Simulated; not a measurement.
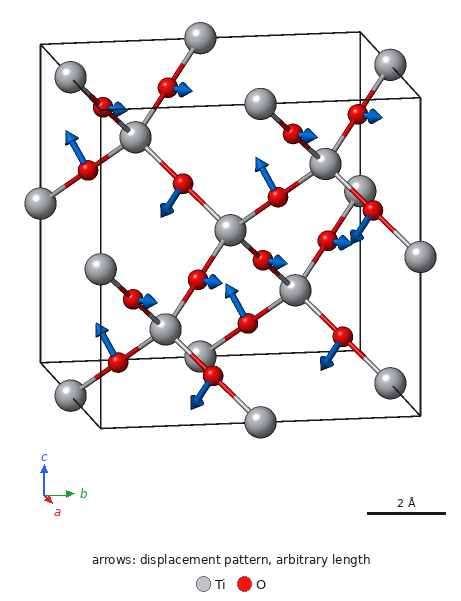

The lowest optical mode of solid TiO2 (a generated structure), space group Fd-3m (No. 227), at the zone centre. The blue arrows give the relative displacements of the atoms. A ball-and-stick model of the conventional cell (4 times the calculation's cell), seen slightly off an axis. Lengths and directions refer to the drawn axes.

Computed with an electronic-structure code, DFT PBE, scalar-relativistic, plane waves, PAW. (plane-wave cutoff 420 eV; k-point mesh 6 × 6 × 6; occupations fixed; no spin polarisation)

Frequencies are those without the non-analytic (LO–TO) term.

Is the structure stable against all modes at this point?

Yes: this softest mode has a real frequency, and so have all others here. That speaks for this wave vector alone: the rest of the zone isn't judged here. This is the T₂u mode (triply degenerate; one member of the set is drawn) at 41 cm⁻¹, the lowest optical level, silent by symmetry (neither infrared- nor Raman-active). The Ti atoms stay at rest; atoms of one kind move against one another, with no net shift of their sublattice; the O–Ti bond lengths don't change to first order, so for these it is a bending, tilting or sliding motion.

The PBE phonon run behind this took 6.4 min on one thread of Arm Neoverse V2, with a peak memory of 1.4 GiB. Command: `dft run input.yaml --threads 1 --pin off --max-ram 2560MiB --backend cpu --events-out ev --progress --plain --runs-dir out`. The host was shared with other jobs. The program was a development build.
